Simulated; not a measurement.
Run report: LaMg, geometry relaxation

The run: geometry relaxation of LaMg (Pm-3m, 2 atoms in the cell). Method and program: DFT PBE, scalar-relativistic, plane waves, PAW, no spin polarisation.

The structure was built on a prototype by a generator; it need not be a known phase. Figures and captions count atoms from 1; the log counts them from 0 in places.

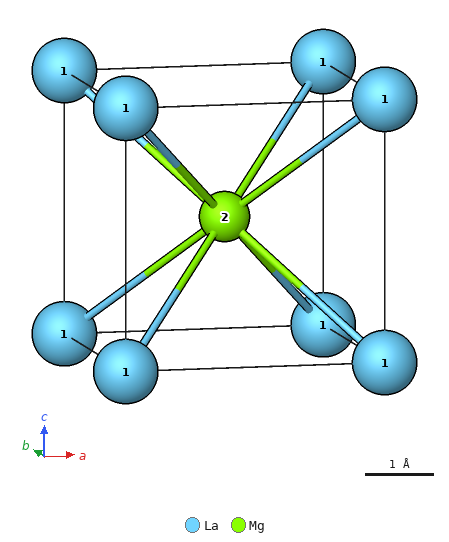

**Figure 1.** The starting structure (ball-and-stick view of the cell of the calculation, seen slightly off an axis; atoms are numbered from 1 in the order of the input). Near neighbours in the crystal (not all of them lie inside the picture): La has 8 Mg at 3.43 Å; Mg has 8 La at 3.43 Å.

## The input
```yaml
crystal:
  lattice:
    - [3.9649987888, 0.0, 0.0]
    - [0.0, 3.9649987888, 0.0]
    - [0.0, 0.0, 3.9649987888]
  atoms:
    - { symbol: La, position: [0.0, 0.0, 0.0] }
    - { symbol: Mg, position: [0.5, 0.5, 0.5] }
basis:
  ecutwfc: 420
kpoints:
  mp_grid: { grid: [10, 10, 10] }
hamiltonian:
  xc: pbe
scf:
  occupations: { method: gaussian, width: 0.1 }
output:
  forces: true
  stress: true
  eigenvalues: true
  write_density: true
  write_potential: true
  elf: true
  volumetric_format: npy
relax:
  adjacent_minimum: "off"
  f_tol: 0.005
  max_steps: 80
  cell: { stress_tol: 0.05 }
```

Run on 4 threads of Intel Xeon (Sapphire Rapids), 16 GiB of memory available, shared host.

Command:
```bash
dft run input.yaml --threads 4 --pin off --max-ram 10240MiB --backend cpu --events-out ev --progress --plain --runs-dir out
```

## What the program printed
```
Engine: dft, x86_64-unknown-linux-gnu
Pseudopotentials: kind: paw
Pseudopotential: La, paw, valence charge 11, recommended cutoff 420 eV (normal), La.paw
Pseudopotential: Mg, paw, valence charge 10, recommended cutoff 420 eV (normal), Mg.paw
Functional definition: PBE
  parameter kappa = 0.804
  parameter beta = 0.06672455060314922
  exchange = pbe_x(kappa = kappa, mu = beta*pi^2/3)
  correlation = pbe_c(beta = beta)
Crystal: 2 atoms, lattice volume = 62.335 Å³
Basis set: ecut = 420 eV, 1213 PW (Γ), exchange–correlation on 54×54×54 points (8 copies of the dense FFT grid, shifted against one another)
Bands: 15, of which v1, the nominal top of the filled ones, is band 11 counted from 1 (10 counted from 0)
Symmetry: 48 space group operations
Space group: Pm-3m (ITA 221), of the structure as read, at distance tolerance 4.0e-5 Å
k-points: 56 of 1000
Non-local potential: La, projectors of the file, l = 0: 3, l = 1: 2, l = 2: 2, l = 3: 3
Non-local potential: Mg, projectors of the file, l = 0: 3, l = 1: 2, l = 2: 1
PAW form: soft (Blöchl's): semilocal exchange-correlation on the pseudo side does not see the compensation charge
PAW one-centre angular grid: La, 590 points (default); XC on 64 Gauss nodes
PAW one-centre angular grid: Mg, 110 points (default); XC on 64 Gauss nodes
Initial density: superposition of atomic densities (neutral atoms: chi_scale 0, normalization atom), corrected by the library's trained network
Initial wavefunctions: pseudopotential atomic-orbital guess
Functional: x = pbe(κ = 0.804, μ = 0.2195149727645171), c = pbe(β = 0.06672455060314922)
SCF iter   1: F=—  HF=-8174.139173 eV  |F-HF|=—  |Δ(HF+E_count)|=         —  Δρ=1.13e-3  dr2=3.05e-4  ethr=1.77e-3  ⟨swp⟩=3.9  Hψ=3631  notcnv=0
preconditioner: auto → Resta (q_TF=auto, 2.276 Å⁻¹)  ε∞=15.2  [insulator: Δε(μ)=0.105 eV  Ē_g=2.792 eV  σ=0.100 eV  W_gap=0.52  n_scr=18 (ndim 8)  ℏωp=10.5 eV  f_vac=0.000  D(μ)=1.75/eV (n_scr^D=18)  ε∞_Penn≈15.2]
SCF iter   2: F=—  HF=-8174.139419 eV  |F-HF|=—  |Δ(HF+E_count)|=   2.46e-4  Δρ=6.73e-4  dr2=1.50e-4  ethr=1.45e-6  ⟨swp⟩=3.1  Hψ=2045  notcnv=0
SCF iter   3: F=—  HF=-8174.139658 eV  |F-HF|=—  |Δ(HF+E_count)|=   2.39e-4  Δρ=1.27e-4  dr2=6.92e-6  ethr=7.17e-7  ⟨swp⟩=2.4  Hψ=1201  notcnv=0
SCF iter   4: F=—  HF=-8174.139623 eV  |F-HF|=—  |Δ(HF+E_count)|=   3.54e-5  Δρ=4.78e-5  dr2=9.37e-7  ethr=3.29e-8  ⟨swp⟩=2.1  Hψ=1430  notcnv=0
iter 5 did not close the SCF: its close was put off for the readings that it lacked (scf_convergence_deferred on its scf_iter line)
SCF iter   5: F=-8174.139623 eV  HF=-8174.139623 eV  |F-HF|=1.96e-8  |Δ(HF+E_count)|=   3.04e-7  Δρ=8.64e-6  dr2=4.58e-8  ethr=4.46e-9  ⟨swp⟩=2.4  Hψ=1112  notcnv=0
SCF iter   6: F=-8174.139623 eV  HF=-8174.139623 eV  |F-HF|=2.93e-10  |Δ(HF+E_count)|=   2.68e-8  Δρ=2.37e-6  dr2=1.84e-9  ethr=2.18e-10  ⟨swp⟩=6.5  Hψ=5101  notcnv=0
SCF 1 converged in 6 iterations: F = -8174.139623 eV  dr2 = 1.84e-9
  greatest PAW one-centre occupation: 1.000 electrons in one spin orbital (limit 2), on the Mg atom at site 1 (counted from 0), in its partial waves of l = 0
relax step   1: F+E_penalty+E_count = -8174.13962305 eV  Δ(F+E_penalty+E_count) = +0.000e0 eV  max|allowed force component| = 2.064e-29 eV/Å  Δτ_max = 0.0000 Å  P = -0.039 GPa  Ω = 62.335 Å³  (6 SCF iters, dr2 threshold 1.00e-7 eV, accepted)
Initial density: handed on by an earlier stage of this run
Initial wavefunctions: pseudopotential atomic-orbital guess (no wavefunctions were taken with the density)
iter 1 solved again at ethr=3.77e-8 eV; its pass at ethr=3.10e-3 eV (dr2=7.91e-6 eV) is discarded
SCF iter   1: F=—  HF=-8174.139654 eV  |F-HF|=—  |Δ(HF+E_count)|=         —  Δρ=2.34e-6  dr2=2.79e-9  ethr=3.77e-8  ⟨swp⟩=3.9  Hψ=6734  notcnv=0
preconditioner: auto → Resta (q_TF=auto, 2.276 Å⁻¹)  ε∞=15.2  [insulator: Δε(μ)=0.106 eV  Ē_g=2.793 eV  σ=0.100 eV  W_gap=0.53  n_scr=18 (ndim 8)  ℏωp=10.5 eV  f_vac=0.000  D(μ)=1.75/eV (n_scr^D=18)  ε∞_Penn≈15.2]
SCF iter   2: F=—  HF=-8174.139623 eV  |F-HF|=—  |Δ(HF+E_count)|=   3.14e-5  Δρ=1.73e-6  dr2=7.32e-10  ethr=1.33e-11  ⟨swp⟩=3.2  Hψ=1871  notcnv=0
SCF iter   3: F=—  HF=-8174.139623 eV  |F-HF|=—  |Δ(HF+E_count)|=  4.65e-10  Δρ=4.70e-7  dr2=1.20e-10  ethr=3.49e-12  ⟨swp⟩=2.1  Hψ=1428  notcnv=0
SCF iter   4: F=—  HF=-8174.139623 eV  |F-HF|=—  |Δ(HF+E_count)|=  4.91e-11  Δρ=2.58e-7  dr2=2.90e-11  ethr=1.00e-12  ⟨swp⟩=2.0  Hψ=1074  notcnv=0
SCF iter   5: F=-8174.139623 eV  HF=-8174.139623 eV  |F-HF|=4.55e-12  |Δ(HF+E_count)|=  9.09e-13  Δρ=1.83e-7  dr2=8.36e-12  ethr=1.00e-12  ⟨swp⟩=5.5  Hψ=3326  notcnv=0
SCF 2 converged in 5 iterations: F = -8174.139623 eV  dr2 = 8.36e-12
relax step   2: F+E_penalty+E_count = -8174.13962305 eV  Δ(F+E_penalty+E_count) = -3.947e-10 eV  max|allowed force component| = 2.998e-28 eV/Å  Δτ_max = 0.0000 Å  P = -0.039 GPa  Ω = 62.335 Å³  stress off target by 3.89e-2 GPa  SCF on the basis re-selected at this cell (its energy is not comparable with the rows above)  (5 SCF iters)
```

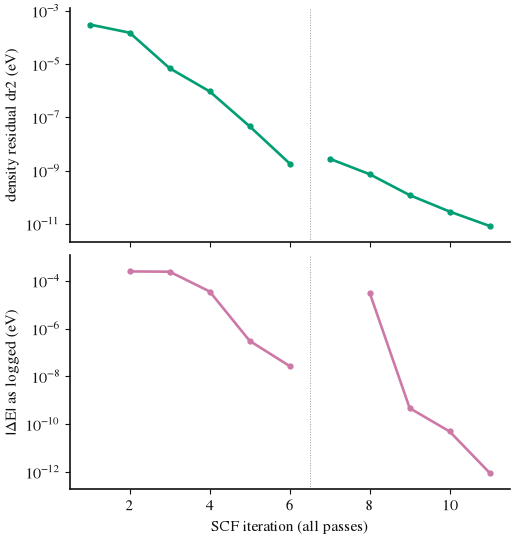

**Figure 2.** Convergence of the self-consistent field: density residual dr2 and size of the energy change against the SCF iteration. The dotted lines part the SCF passes of the relaxation: geometry steps, rejected trials and re-solves on a re-selected basis. The passes take 6 and 5 iterations.

```
basis re-selected at this cell: Δ(F+E_penalty+E_count) = -3.947e-10 eV, ΔP = -0.000 GPa vs the last step (what re-selecting the basis moved, of the pressure what is left beyond the Pulay correction that the steps carried, after the strain that the cell walked since its last selection, with what the two solves' SCF thresholds leave and, on support functions, any second-order correction that the steps lacked; it is no measure of the basis error at this ecutwfc). This SCF's stress stands 3.89e-2 GPa from its target on what of the cell is left free (relax.cell.stress_tol is 5.00e-2 GPa) and its largest allowed force component is 3.00e-28 eV/Å (relax.f_tol is 5.00e-3 eV/Å): within both
SCF converged after 5 iterations
Free energy (F): -8174.139623 eV
Harris-Foulkes:  -8174.139623 eV  (|F-HF|=4.55e-12)
Internal energy: -8174.130895 eV  (E = F + TS)
E sigma→0 (E₀):  -8174.135259 eV
Entropy (-TS):   -0.008728 eV (-4.364 meV/atom)
Fermi energy:    8.478799 eV
--- Per-component energies (eV) ---
  E_band       = -400.122091
  E_kinetic    = 266.345537
  E_local      = -2010.485559  (includes V_loc(G=0)·N_el)
  E_nonlocal   = 190.343592
  E_hartree    = 714.029477
  E_xc         = -167.214167
  E_vxc        = -183.479186  (∫ρ·V_xc dr)
  E_paw        = -5708.175329  (= ΣΔE_a)
  E_vpaw       = -90.905360  (= ΣTr[D̂ρ^β])
  E_aug_tail   = -0.000003  (compensation charges beyond the density's cutoff)
  E_ewald      = -1458.974444
  E_smearing   = -0.008728  (= −TS)
  E_closure    = -0.000000  (closes the sum)
  Σ components = -8174.139623   (vs F -8174.139623, Δ=0.00e0)
--- Forces (eV/Å), atoms counted from 1 ---
  atom   1  La    -0.00000000     0.00000000     0.00000000
  atom   2  Mg     0.00000000    -0.00000000     0.00000000
  max |Σ_I F_I| component: 5.95e-28 eV/Å
--- Stress (GPa, compression-positive) ---
       -0.038937      -0.000000       0.000000
       -0.000000      -0.038937       0.000000
        0.000000       0.000000      -0.038937
  P = ⅓ Tr σ = -0.0389 GPa (-0.389 kbar)
--- Band table (eV; the first three rows and the last of 56) ---
  k-point 0: bands = ["-67.0753", "-33.8306", "-33.8306", "-33.8306", "-24.4564", "-7.9275", "-7.9275", "-7.9275", "3.6645", "7.9083", "7.9083", "10.0284", "10.0284", "10.0284", "10.0973"]
  k-point 1: bands = ["-67.0753", "-33.8308", "-33.8306", "-33.8306", "-24.4531", "-7.9777", "-7.9231", "-7.9231", "3.8013", "7.9630", "7.9784", "9.9755", "10.0232", "10.0232", "10.0805"]
  k-point 2: bands = ["-67.0752", "-33.8311", "-33.8306", "-33.8306", "-24.4445", "-8.1059", "-7.9115", "-7.9115", "4.1872", "8.0535", "8.1183", "9.8614", "9.9993", "9.9993", "10.0278"]
  k-point 55: bands = ["-67.0752", "-33.8316", "-33.8316", "-33.8316", "-24.3563", "-8.2751", "-8.2751", "-8.2751", "6.9340", "6.9340", "6.9340", "8.7061", "10.1036", "10.1036", "10.1036"]
--- Relaxed structure (1 steps of the walk, 1 accepted, 1 SCFs on fresh bases) ---
  F+E_penalty+E_count = -8174.13962305 eV   max|allowed force component| = 2.998e-28 eV/Å   (the final SCF, on the basis selected at the relaxed cell)
  cell:  # Å, volume = 62.3346 Å³
    - [3.9649987888, 0.0, 0.0]
    - [0.0, 3.9649987888, 0.0]
    - [0.0, 0.0, 3.9649987888]
  atoms:
    - { symbol: La, position: [0.0, 0.0, 0.0] }
    - { symbol: Mg, position: [0.49999999999999994, 0.49999999999999994, 0.49999999999999994] }
```

## Trajectory as extended XYZ (Å, eV, eV/Å), 2 frames, from step=1 to step=2
```
2
Lattice="3.9650 0.0000 0.0000 0.0000 3.9650 0.0000 0.0000 0.0000 3.9650" Properties=species:S:1:pos:R:3:forces:R:3 step=1 energy=-8174.13962 pressure_GPa=-0.04
La    0.0000    0.0000    0.0000    0.0000   0.0000   0.0000
Mg    1.9825    1.9825    1.9825    0.0000   0.0000   0.0000
2
Lattice="3.9650 0.0000 0.0000 0.0000 3.9650 0.0000 0.0000 0.0000 3.9650" Properties=species:S:1:pos:R:3:forces:R:3 step=2 energy=-8174.13962 pressure_GPa=-0.04
La    0.0000    0.0000    0.0000    0.0000   0.0000   0.0000
Mg    1.9825    1.9825    1.9825    0.0000   0.0000   0.0000
```

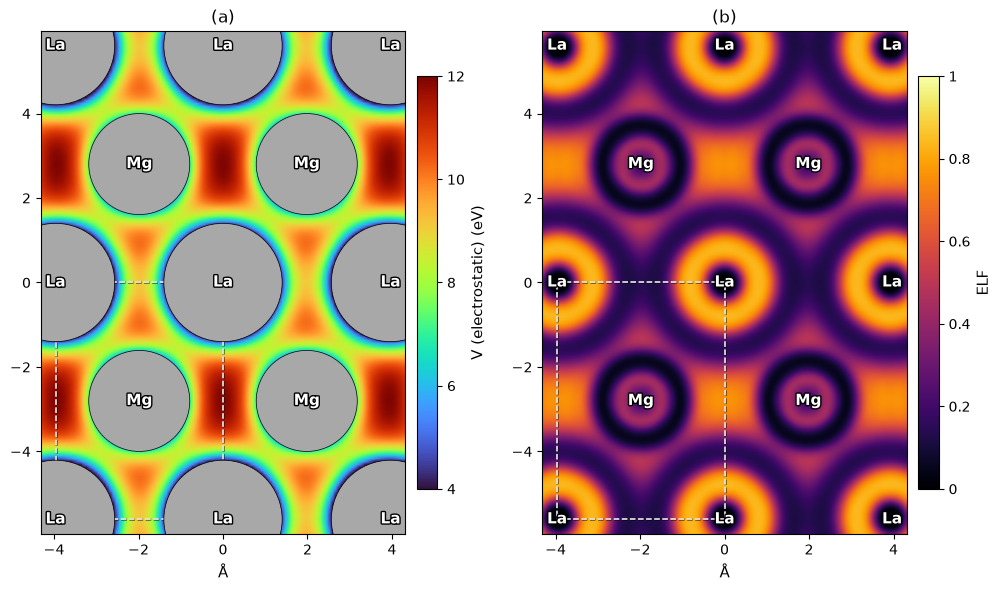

**Figure 3.** (a) electrostatic potential (local pseudopotential plus Hartree) felt by an electron; (b) ELF on the (110) plane of the conventional cell. Grey discs, where drawn, cover atomic cores. Atoms in the plane: La and Mg. La–Mg (3.43 Å): the ELF is about 0.15 at the midpoint (no shared electron pair). The strong features right at La lie inside the PAW spheres (semicore, d or f shells) and say nothing about bonding. Outside the cores the potential energy rises away from the atoms and is highest about 2.0 Å from the nearest atoms; outside the discs it spans about 8 eV, and its zero is arbitrary. In a PAW calculation such maps are meaningful between the atoms, not at the nuclei.

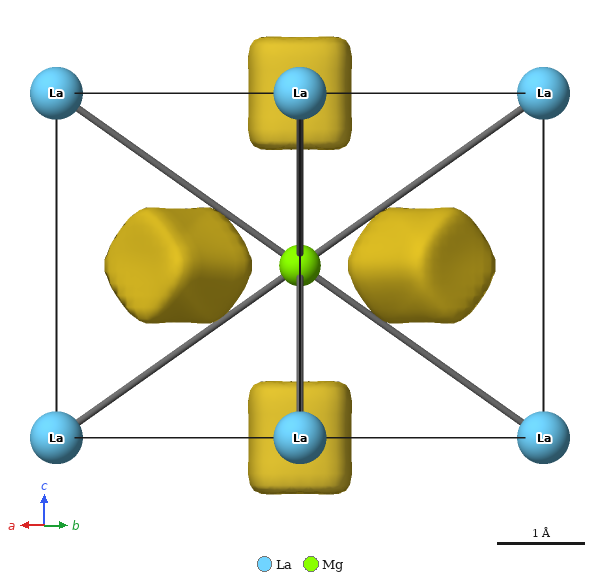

**Figure 4.** Isosurface of the electron localisation function at 0.6 (yellow), seen along [110]. Only the valence region is drawn (cores and ρ < 0.01 e/Å³ removed). Sticks mark near contacts. The outline is the cell set on symmetry axes. Profiles from the grid: La–Mg (3.43 Å): the ELF is about 0.15 at the midpoint; no shared electron pair.

## Key numbers

```json
{"quantity": "outcome", "value": "converged"}
{"quantity": "space group (tolerance 0.01 Å)", "value": "Pm-3m (221)"}
{"quantity": "electrons treated", "value": "21"}
{"quantity": "free energy", "value": "−8174.1396 eV"}
{"quantity": "Fermi energy", "value": "8.479 eV"}
{"quantity": "gap on the k-point mesh", "value": "none (metallic)"}
{"quantity": "pressure", "value": "−0.04 GPa"}
{"quantity": "final volume", "value": "62.33 Å³"}
{"quantity": "largest force (length of the vector) at the end", "value": "under 0.001 eV/Å"}
{"quantity": "final cell", "value": "a = 3.965 Å, b = 3.965 Å, c = 3.965 Å, α = 90.00°, β = 90.00°, γ = 90.00°"}
{"quantity": "wall time", "value": "2.1 s (CPU time 6.9 s)"}
{"quantity": "peak memory", "value": "0.54 GiB"}
```
